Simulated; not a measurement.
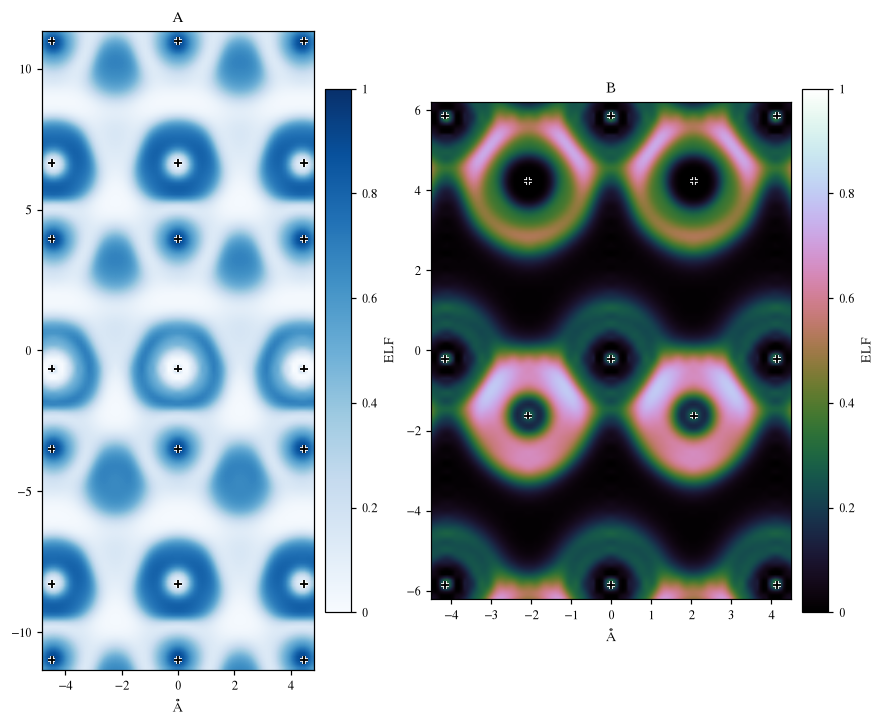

The electron localisation function of 2 systems, each on a plane through atoms (crosses mark nuclei in the plane).

Theory: DFT r2SCAN, scalar-relativistic, plane waves, PAW.

System 1: Cd$_{3}$TeSe$_{2}$, the (100) plane of the conventional cell. Space group P3m1; a structure generated by program, which may or may not match a known phase.

```
Cd Te Se
1.0
     4.48214    0.00000    0.00000
    -2.24107    3.88164    0.00000
     0.00000    0.00000   21.96388
Cd Te Se
6 2 4
Direct
  0.00000 0.00000 0.99978
  0.00000 0.00000 0.31979
  0.00000 0.00000 0.68034
  0.66667 0.33333 0.15965
  0.66667 0.33333 0.50047
  0.66667 0.33333 0.83990
  0.00000 0.00000 0.45040
  0.66667 0.33333 0.63030
  0.00000 0.00000 0.12232
  0.00000 0.00000 0.80240
  0.66667 0.33333 0.28223
  0.66667 0.33333 0.96241
```

System 2: Ga$_{4}$SbAs$_{3}$, the (010) plane of the conventional cell. Space group P-4m2; a structure generated by program, which may or may not match a known phase; computed pressure about −2 GPa in this cell.

```xyz
8
Lattice="4.1484 0.0000 0.0000 0.0000 4.1484 0.0000 0.0000 0.0000 11.7293" Properties=species:S:1:pos:R:3 pbc="T T T"
Ga    2.0742    0.0000    7.4895
Ga    0.0000    2.0742   10.3176
Ga    2.0742    0.0000    1.4116
Ga    0.0000    2.0742    4.2398
Sb    0.0000    0.0000    5.8646
As    0.0000    0.0000    0.0000
As    2.0742    2.0742    2.8263
As    2.0742    2.0742    8.9030
```

Q: Match each panel to its system.

A: Panel A is system 1, Cd$_{3}$TeSe$_{2}$: the plane holds Cd, Te and Se. Cd–Se (2.69 Å): the ELF is about 0.40 at the midpoint and 0.15 at its lowest between the atoms. Panel B is system 2, Ga$_{4}$SbAs$_{3}$: the plane holds Ga, Sb and As. Ga–As (2.51 Å): the ELF peaks at about 0.80 between the atoms: a shared electron pair.

Time and hardware: of two timed runs behind this (r2SCAN single point; inputs of 8 to 12 atoms), the shorter took 1.9 min of wall time and the longer 3.2 min, on 4 threads of Intel Xeon 6975P-C (Granite Rapids) or Intel Xeon Platinum 8488C (Sapphire Rapids). Launch command: `dft run input.yaml --threads 4 --pin off --max-ram 8192MiB --backend cpu --events-out ev --progress --plain --runs-dir out`. The hosts were shared with other jobs. The program was a development build.
